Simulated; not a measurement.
**Band-structure calculation, with input and output: GaN**

The run: band-structure calculation of GaN (Fm-3m, 2 atoms in the cell). Method and program: DFT, LDA, PAW with the program's default frozen-core files, scalar-relativistic, no spin polarisation.

It belongs to a series of runs on one base structure; here: volume scaled by 1, PAW files.

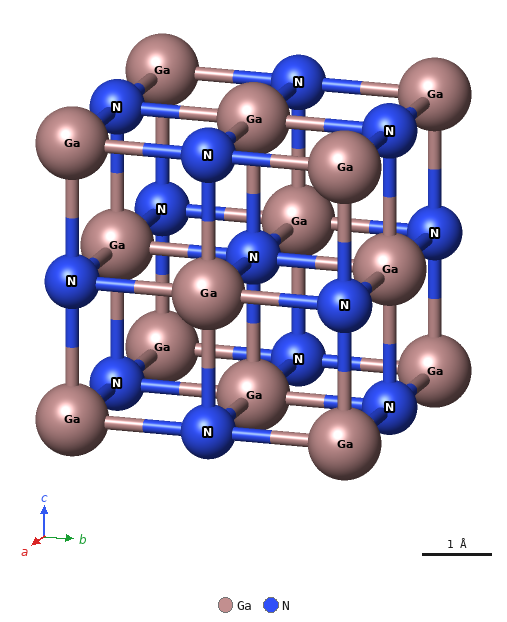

**Figure 1.** The structure as given in the input (ball-and-stick view of the cell 4 times as large as that of the calculation, set on its symmetry axes, seen slightly off an axis).

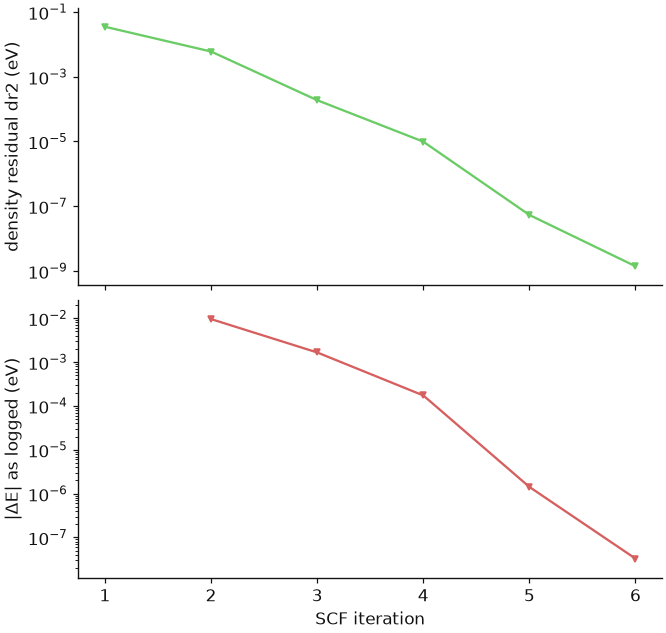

**Figure 2.** Convergence of the self-consistent field: density residual dr2 and size of the energy change against the SCF iteration. The residual falls at every step.

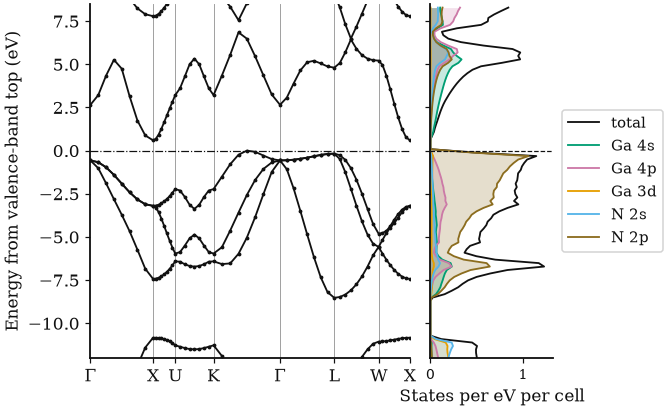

**Figure 3.** Band structure along Γ–X–U–K–Γ–L–W–X and density of states (projected on Löwdin-orthogonalised atomic shells), with energies from the valence-band top. There is a gap of 0.60 eV on this path, indirect, from between K and Γ to X.

These pictures come from the run below.

The input:
```yaml
crystal:
  lattice:
    - [0.0, 2.0905900561, 2.0905900561]
    - [2.0905900561, 0.0, 2.0905900561]
    - [2.0905900561, 2.0905900561, 0.0]
  atoms:
    - { symbol: Ga, position: [0.0, 0.0, 0.0] }
    - { symbol: "N", position: [0.5, 0.5, 0.5] }
kpoints:
  mp_grid: { grid: [17, 17, 17] }
  band_path:
    path:
      - [0.0, 0.0, 0.0]
      - [0.5, 0.0, 0.5]
      - [0.625, 0.25, 0.625]
      - [0.375, 0.375, 0.75]
      - [0.0, 0.0, 0.0]
      - [0.5, 0.5, 0.5]
      - [0.5, 0.25, 0.75]
      - [0.5, 0.0, 0.5]
    npoints: 8
scf:
  occupations: { method: fermi_dirac, width: 0.1 }
hamiltonian:
  xc: lda
  pseudopotentials: { kind: paw }
output:
  forces: true
  stress: true
  eigenvalues: true
  populations: true
  dos: { projected: true, de: 0.2, e_range: [-14, 8] }
```

Run as:
```bash
dft run input.yaml --threads 1 --pin off --max-ram 2048MiB --backend cpu --events-out ev --progress --plain --runs-dir out
```

The program's output:
```
Engine: dft, x86_64-unknown-linux-gnu
Pseudopotentials: kind: paw
Pseudopotential: Ga, paw, valence charge 13, recommended cutoff 420 eV (normal), Ga.paw
Pseudopotential: N, paw, valence charge 5, recommended cutoff 420 eV (normal), N.paw
Functional definition: SPW92
  exchange = slater_x
  correlation = pw_c
Crystal: 2 atoms, lattice volume = 18.274 Å³
Basis set: ecut = 420 eV, 339 PW (Γ)
Bands: 13, of which v1, the nominal top of the filled ones, is band 9 counted from 1 (8 counted from 0)
Symmetry: 48 space group operations
Space group: Fm-3m (ITA 225), of the structure as read, at distance tolerance 2.6e-5 Å
k-points: 165 of 4913
Non-local potential: Ga, projectors of the file, l = 0: 2, l = 1: 2, l = 2: 3, l = 3: 1
Non-local potential: N, projectors of the file, l = 0: 2, l = 1: 2, l = 2: 1
PAW form: soft (Blöchl's): semilocal exchange-correlation on the pseudo side does not see the compensation charge
PAW frozen core: Ga, regenerated for the run's functional, and the local potential with it (the file was generated under x = pbe(κ = 0.804, μ = 0.2195149727645171), c = pbe(β = 0.06672455060314922))
PAW frozen core: N, regenerated for the run's functional, and the local potential with it (the file was generated under x = pbe(κ = 0.804, μ = 0.2195149727645171), c = pbe(β = 0.06672455060314922))
PAW one-centre angular grid: Ga, 590 points (default); XC on 64 Gauss nodes
PAW one-centre angular grid: N, 110 points (default); XC on 64 Gauss nodes
Initial density: superposition of atomic densities (neutral atoms: chi_scale 0, normalization atom), corrected by the library's trained network
Initial wavefunctions: pseudopotential atomic-orbital guess
Functional: x = slater, c = lda
SCF iter   1: F=—  HF=-4081.224505 eV  |F-HF|=—  |Δ(HF+E_count)|=         —  Δρ=1.44e-2  dr2=3.52e-2  ethr=1.77e-3  ⟨swp⟩=4.5  Hψ=10796  notcnv=0
preconditioner: auto → none  [insulator: Δε(μ)=0.474 eV  Ē_g=19.539 eV  σ=0.100 eV  W_gap=0.67  n_scr=8 (ndim 8)  ℏωp=36.9 eV  f_vac=0.000  D(μ)=0.02/eV (n_scr^D=0)  ε∞_Penn≈4.6]
SCF iter   2: F=—  HF=-4081.215005 eV  |F-HF|=—  |Δ(HF+E_count)|=   9.50e-3  Δρ=5.60e-3  dr2=6.03e-3  ethr=1.95e-4  ⟨swp⟩=1.0  Hψ=3469  notcnv=0
SCF iter   3: F=—  HF=-4081.213353 eV  |F-HF|=—  |Δ(HF+E_count)|=   1.65e-3  Δρ=1.68e-3  dr2=1.89e-4  ethr=3.35e-5  ⟨swp⟩=2.5  Hψ=3117  notcnv=0
SCF iter   4: F=—  HF=-4081.213180 eV  |F-HF|=—  |Δ(HF+E_count)|=   1.73e-4  Δρ=4.18e-4  dr2=9.88e-6  ethr=1.05e-6  ⟨swp⟩=2.1  Hψ=3332  notcnv=0
SCF iter   5: F=—  HF=-4081.213182 eV  |F-HF|=—  |Δ(HF+E_count)|=   1.42e-6  Δρ=3.02e-5  dr2=5.35e-8  ethr=5.49e-8  ⟨swp⟩=2.7  Hψ=3673  notcnv=0
SCF iter   6: F=-4081.213182 eV  HF=-4081.213182 eV  |F-HF|=3.65e-10  |Δ(HF+E_count)|=   3.30e-8  Δρ=3.56e-6  dr2=1.39e-9  ethr=2.97e-10  ⟨swp⟩=4.8  Hψ=8759  notcnv=0
SCF 1 converged in 6 iterations: F = -4081.213182 eV  dr2 = 1.39e-9
  greatest PAW one-centre occupation: 0.997 electrons in one spin orbital (limit 2), on the Ga atom at site 0 (counted from 0), in its partial waves of l = 2
NSCF: frozen V_eff on 57 k-points
SCF converged after 6 iterations
Free energy (F): -4081.213182 eV
Harris-Foulkes:  -4081.213182 eV  (|F-HF|=3.65e-10)
Internal energy: -4081.212685 eV  (E = F + TS)
E sigma→0 (E₀):  -4081.212933 eV
Entropy (-TS):   -0.000497 eV (-0.249 meV/atom)
Fermi energy:    13.897087 eV
--- Per-component energies (eV) ---
  E_band       = 49.968843
  E_kinetic    = 249.383226
  E_local      = -1643.047611  (includes V_loc(G=0)·N_el)
  E_nonlocal   = 480.401604
  E_hartree    = 772.684289
  E_xc         = -128.268344
  E_vxc        = -134.922572  (∫ρ·V_xc dr)
  E_paw        = -2038.612592  (= ΣΔE_a)
  E_vpaw       = -447.215016  (= ΣTr[D̂ρ^β])
  E_aug_tail   = -0.000252  (compensation charges beyond the density's cutoff)
  E_ewald      = -1775.561527
  E_core_change = 1.808524  (= ΣΔE_core)
  E_smearing   = -0.000497  (= −TS)
  E_closure    = 0.000000  (closes the sum)
  Σ components = -4081.213182   (vs F -4081.213182, Δ=0.00e0)
--- Forces (eV/Å), atoms counted from 1 ---
  atom   1  Ga    -0.00000000    -0.00000000    -0.00000000
  atom   2  N      0.00000000    -0.00000000     0.00000000
  max |Σ_I F_I| component: 7.82e-30 eV/Å
--- Stress (GPa, compression-positive) ---
       -0.009578       0.000000       0.000000
        0.000000      -0.009578       0.000000
       -0.000000      -0.000000      -0.009578
  P = ⅓ Tr σ = -0.0096 GPa (-0.096 kbar)
--- Band table (eV; the first three rows and the last of 165) ---
  k-point 0: bands = ["-4.1221", "-0.7421", "-0.7421", "-0.7421", "-0.6358", "-0.6358", "12.8442", "12.8442", "12.8442", "16.0653", "28.1510", "28.1510", "28.1510"]
  k-point 1: bands = ["-4.0512", "-0.7452", "-0.7375", "-0.7375", "-0.6417", "-0.6417", "12.3870", "12.8533", "12.8533", "16.4412", "26.8372", "27.9125", "27.9125"]
  k-point 2: bands = ["-3.8407", "-0.7542", "-0.7305", "-0.7305", "-0.6524", "-0.6524", "11.3717", "12.8811", "12.8811", "17.1997", "25.3030", "27.1117", "27.1117"]
  k-point 164: bands = ["-2.1477", "-0.7624", "-0.7373", "-0.7031", "-0.4373", "2.2872", "7.4816", "8.0478", "8.8813", "18.5859", "23.2020", "23.6383", "24.2762"]
--- Löwdin populations: 2 sites ---
  site symbol       q [e]
     0     Ga     12.2186
     1      N      5.7376
  spilling = 0.002434 (of n_electrons = 18.000000)
```

File dos.tsv:
```
# E-E_F[eV]	g_bin_mean(E)[states/eV]	N(E)
# format = dft-dos/2
# fermi_ev = 13.897087
# fermi_mp_grid = 17 17 17
# fermi_mp_shift = 0 0 0
# g_bin_mean(E): the states in a bin one row spacing wide, centred on E, divided by that spacing. States that the method places at a single energy (under output.dos.method: tetrahedron, those of a tetrahedron whose four corners have one energy) are counted whole in the row whose bin holds that energy (on the edge of two bins, in the lower row). The sum of g_bin_mean over a run of rows, times the row spacing, is the number of states from half a spacing under the first of them to half a spacing over the last (a plain sum, not the trapezoid rule).
-14.000000	7.225601e-1	1.064088e1
-13.800000	6.308102e-1	1.077520e1
-13.600000	5.971232e-1	1.089742e1
-13.400000	5.639410e-1	1.101346e1
-13.200000	5.457697e-1	1.112413e1
-13.000000	5.311707e-1	1.123190e1
-12.800000	5.167689e-1	1.133659e1
-12.600000	5.066577e-1	1.143880e1
-12.400000	4.987136e-1	1.153942e1
-12.200000	4.925627e-1	1.163816e1
-12.000000	4.919162e-1	1.173691e1
-11.800000	5.029891e-1	1.183485e1
-11.600000	4.502923e-1	1.193673e1
-11.400000	1.170773e-1	1.199741e1
-11.200000	0.000000e0	1.200000e1
-11.000000	0.000000e0	1.200000e1
-10.800000	0.000000e0	1.200000e1
-10.600000	0.000000e0	1.200000e1
-10.400000	0.000000e0	1.200000e1
-10.200000	0.000000e0	1.200000e1
-10.000000	0.000000e0	1.200000e1
-9.800000	0.000000e0	1.200000e1
-9.600000	0.000000e0	1.200000e1
-9.400000	0.000000e0	1.200000e1
-9.200000	0.000000e0	1.200000e1
-9.000000	2.228867e-2	1.200000e1
-8.800000	1.537173e-1	1.201661e1
-8.600000	2.302212e-1	1.205665e1
-8.400000	2.993269e-1	1.210986e1
-8.200000	3.477213e-1	1.217461e1
-8.000000	4.063659e-1	1.224971e1
-7.800000	4.990466e-1	1.233846e1
-7.600000	6.462397e-1	1.245289e1
-7.400000	8.312496e-1	1.259770e1
-7.200000	1.227163e0	1.280498e1
-7.000000	1.169352e0	1.305651e1
-6.800000	6.998091e-1	1.324322e1
-6.600000	4.957038e-1	1.336008e1
-6.400000	3.679202e-1	1.344507e1
-6.200000	3.905515e-1	1.351620e1
-6.000000	4.281752e-1	1.360055e1
-5.800000	5.356910e-1	1.369912e1
-5.600000	5.247928e-1	1.380193e1
-5.400000	5.330686e-1	1.390838e1
-5.200000	5.393194e-1	1.401527e1
-5.000000	5.743933e-1	1.412578e1
-4.800000	6.035044e-1	1.424490e1
-4.600000	6.175538e-1	1.436638e1
-4.400000	6.554834e-1	1.449359e1
-4.200000	6.796794e-1	1.462702e1
-4.000000	7.445269e-1	1.476825e1
-3.800000	8.341045e-1	1.492478e1
-3.600000	9.491215e-1	1.510600e1
-3.400000	9.025287e-1	1.529135e1
-3.200000	9.382387e-1	1.547555e1
-3.000000	9.166100e-1	1.566194e1
-2.800000	9.095206e-1	1.584275e1
-2.600000	9.324535e-1	1.602819e1
-2.400000	9.196465e-1	1.621331e1
-2.200000	9.369819e-1	1.639784e1
-2.000000	9.421900e-1	1.658662e1
-1.800000	9.463211e-1	1.677451e1
-1.600000	9.754839e-1	1.696733e1
-1.400000	9.878945e-1	1.716361e1
-1.200000	1.012288e0	1.736429e1
-1.000000	1.043885e0	1.757031e1
-0.800000	1.142977e0	1.778576e1
-0.600000	4.858231e-1	1.797590e1
-0.400000	1.067266e-3	1.800000e1
-0.200000	0.000000e0	1.800000e1
0.000000	0.000000e0	1.800000e1
0.200000	3.518882e-3	1.800003e1
0.400000	2.068166e-2	1.800229e1
0.600000	3.787971e-2	1.800830e1
0.800000	4.734469e-2	1.801687e1
1.000000	5.920870e-2	1.802750e1
1.200000	7.210815e-2	1.804061e1
1.400000	8.444261e-2	1.805629e1
1.600000	9.674464e-2	1.807440e1
1.800000	1.096434e-1	1.809502e1
2.000000	1.242673e-1	1.811834e1
2.200000	1.405154e-1	1.814481e1
2.400000	1.595063e-1	1.817468e1
2.600000	1.816968e-1	1.820883e1
2.800000	2.041500e-1	1.824732e1
3.000000	2.290978e-1	1.829061e1
3.200000	2.555136e-1	1.833903e1
3.400000	2.844508e-1	1.839294e1
3.600000	3.171104e-1	1.845301e1
3.800000	3.541710e-1	1.851997e1
4.000000	3.990935e-1	1.859509e1
4.200000	4.542245e-1	1.868011e1
4.400000	5.461536e-1	1.877805e1
4.600000	7.713976e-1	1.890556e1
4.800000	9.687593e-1	1.908370e1
5.000000	9.474754e-1	1.928222e1
5.200000	9.698283e-1	1.946689e1
5.400000	8.870652e-1	1.967079e1
5.600000	5.736259e-1	1.981256e1
5.800000	3.290065e-1	1.989688e1
6.000000	1.933208e-1	1.994731e1
6.200000	1.393233e-1	1.997869e1
6.400000	1.241270e-1	2.000141e1
6.600000	2.843075e-1	2.003990e1
6.800000	5.474172e-1	2.012292e1
7.000000	6.193627e-1	2.024500e1
7.200000	6.250121e-1	2.036980e1
7.400000	6.865319e-1	2.049801e1
7.600000	7.620778e-1	2.064422e1
7.800000	8.408701e-1	2.080384e1
8.000000	9.542178e-1	2.098153e1
```

Key numbers:

```json
{"quantity": "outcome", "value": "converged"}
{"quantity": "space group (tolerance 0.01 Å)", "value": "Fm-3m (225)"}
{"quantity": "electrons treated", "value": "18"}
{"quantity": "free energy", "value": "−4081.2132 eV"}
{"quantity": "Fermi energy", "value": "13.897 eV"}
{"quantity": "pressure", "value": "−0.01 GPa"}
{"quantity": "electronic character", "value": "gap of 0.60 eV"}
{"quantity": "largest force (length of the vector)", "value": "under 0.001 eV/Å"}
{"quantity": "hardware", "value": "1 thread of Intel Xeon (Sapphire Rapids), 64 GiB of memory available, shared host"}
{"quantity": "wall time", "value": "3.3 s"}
{"quantity": "peak memory", "value": "0.38 GiB"}
```
